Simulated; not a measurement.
System: HfO₂, space group Fm-3m (No. 225) (one of a set of cubic test structures, which need not be the stable phase).

One of the inputs:
```
crystal:
  lattice:
    - [0.0, 2.517986064541, 2.517986064541]
    - [2.517986064541, 0.0, 2.517986064541]
    - [2.517986064541, 2.517986064541, 0.0]
  atoms:
    - { symbol: Hf, position: [0.0, 0.0, 0.0] }
    - { symbol: O, position: [0.25, 0.25, 0.25] }
    - { symbol: O, position: [0.75, 0.75, 0.75] }
kpoints:
  mp_grid: { grid: [4, 4, 4] }
hamiltonian:
  xc: hse06
  pseudopotentials: { kind: paw, source: jth }
scf:
  occupations: { method: fermi_dirac, width: 0.05 }
  convergence: { dr2_threshold: "1e-10 eV" }
  exx: { energy_threshold: "3e-8 eV", singularity: regularized }
output:
  forces: true
  stress: true
  eigenvalues: true
basis:
  xc_grid: 2
  ecutwfc: 1380.0
  ecutrho_ratio: 4
```

Command:
```bash
dft run input.yaml --threads 2
```

Method: equation of state of a cubic crystal from periodic Kohn-Sham density functional theory without spin, third-order Birch-Murnaghan fit to the free energies; pressure corrected for the finite basis (development build). Level: HSE06.

| setting | value |
| --- | --- |
| structure type | fluorite |
| atoms in cell | 3 |
| space group number | 225 |
| lattice centring | face-centred primitive |
| k mesh | 4×4×4 |
| occupation method | Fermi–Dirac |
| occupation width | 0.05 eV |
| wave cutoff | 1380 eV |
| datasets | JTH PAW |
| density tolerance | 1e-10 eV |
| bands | 16 |
| density cutoff ratio | 4 |
| search for lower states | default |
| exchange singularity | regularized |
| xc grid level | 2 |

What does the calculation give for the energy above the lowest point and pressure against volume? The volume takes the values 9.99, 10.32, 10.64, 10.97, 11.29 Å³/atom.

A third-order Birch–Murnaghan fit gives V0 = 10.67 Å³/atom, B0 = 277 GPa and B′ = 4.2. The energy above the lowest point is 41.1 meV/atom at volume 9.99 Å³/atom and 29.0 meV/atom at 11.29 Å³/atom; the lowest computed point is at volume 10.64 Å³/atom (0.0 meV/atom). The pressure falls from 20.7 GPa at volume 9.99 Å³/atom to −14.1 GPa at 11.29 Å³/atom, and changes sign near 10.67 Å³/atom.

| volume (Å³/atom) | energy above the lowest point (meV/atom) | pressure (GPa) |
| --- | --- | --- |
| 9.99 | 41.1 | 20.7 |
| 10.32 | 10.3 | 9.8 |
| 10.64 | 0.0 | 0.6 |
| 10.97 | 7.1 | −7.3 |
| 11.29 | 29.0 | −14.1 |

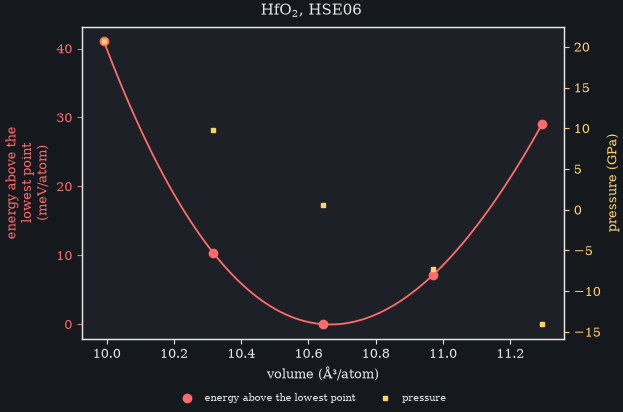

Note: cubic model structure, not the ambient form; pseudopotentials made with PBE, not this functional.
